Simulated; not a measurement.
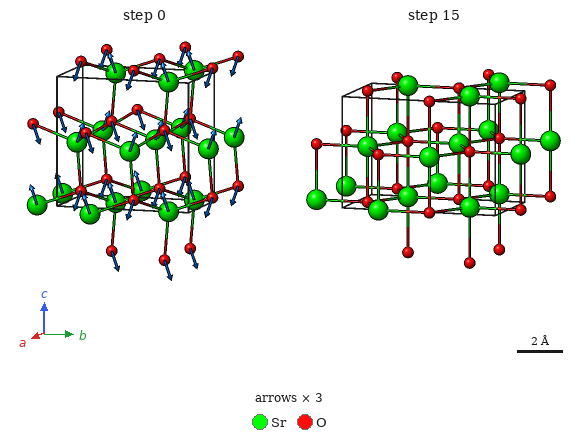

The structure of crystalline SrO (built on the CdTe-36 type type) before (left) and after (right) a relaxation, at one scale. The blue arrows give the displacements (the part carried along by the change of the cell is left out), 3 times their true length.

A ball-and-stick model of the conventional cell (2 times the calculation's cell), seen slightly off an axis. Lengths and directions refer to the drawn axes.

Method: DFT, PBEsol, plane waves, PAW.

Input file:
```yaml
crystal:
  lattice:
    - [1.84068367, -3.14727658, 0.0]
    - [1.84068367, 3.14727658, 0.0]
    - [0.0, 0.0, 5.95504279]
  atoms:
    - { symbol: Sr, position: [0.848473, 0.151527, 0.999827] }
    - { symbol: Sr, position: [0.151527, 0.848473, 0.499827] }
    - { symbol: O, position: [0.18219, 0.81781, 0.875173] }
    - { symbol: O, position: [0.81781, 0.18219, 0.375173] }
kpoints:
  mp_grid: { grid: [6, 6, 4] }
hamiltonian:
  xc: pbesol
scf:
  occupations: { method: fermi_dirac, width: 0.03 }
relax:
  f_tol: 0.01
  cell: {}
  max_steps: 120
```

Launched with:
```bash
dft run input.yaml --threads 2 --pin off --max-ram 2211MiB --backend cpu --events-out ev --progress --plain --runs-dir out
```

Q: What changed between the two?

A: The largest moves relative to the cell, 0.34 Å, are those of Sr1, Sr2, O3 and O4. O3 goes roughly along [0 −1 −3]. By element the largest moves are O 0.34 Å, Sr 0.34 Å. The volume changes by +15.0 %, with a 3.681 → 4.238 Å (+15.1 %), b 6.295 → 7.330 Å (+16.5 %), c 5.955 → 5.110 Å (−14.2 %). Near-neighbour distances that change, for instance: Sr1–O4 3.725 → 2.555 Å, Sr1–O4 (another image) 2.244 → 2.555 Å, Sr1–O3 2.228 → 2.445 Å, Sr1–Sr2 3.714 → 3.536 Å. New near contacts form: Sr1–O4 (3.72 → 2.55 Å), Sr2–O3 (3.72 → 2.55 Å). Bond angles that change, for instance: O3–Sr1–O4 114.4° → 90.0°, Sr1–O4–Sr2 111.7° → 90.0°, O3–Sr1–O4 106.8° → 90.0°. The space group (tolerance 0.01 Å) goes from Cmc2_1 (No. 36) to P6_3/mmc (No. 194). Over 12 accepted moves (15 points after the start) the energy falls by 299 meV per atom. The largest force component goes from 0.25 to under 0.0001 eV/Å. The pressure goes from 21.01 to 0.00 GPa. The SCF was repeated 3 times at an unchanged geometry on a basis and grid sized afresh for the cell, which shifted the energy by 35.5 meV per atom at most.

Timing: the PBEsol relaxation behind this (4 atoms in its input) needed 39 s on 2 threads of Intel Xeon Platinum 8259CL (Skylake/Cascade Lake), with a peak memory of 0.46 GiB. The host was shared with other jobs. The program was a development build.
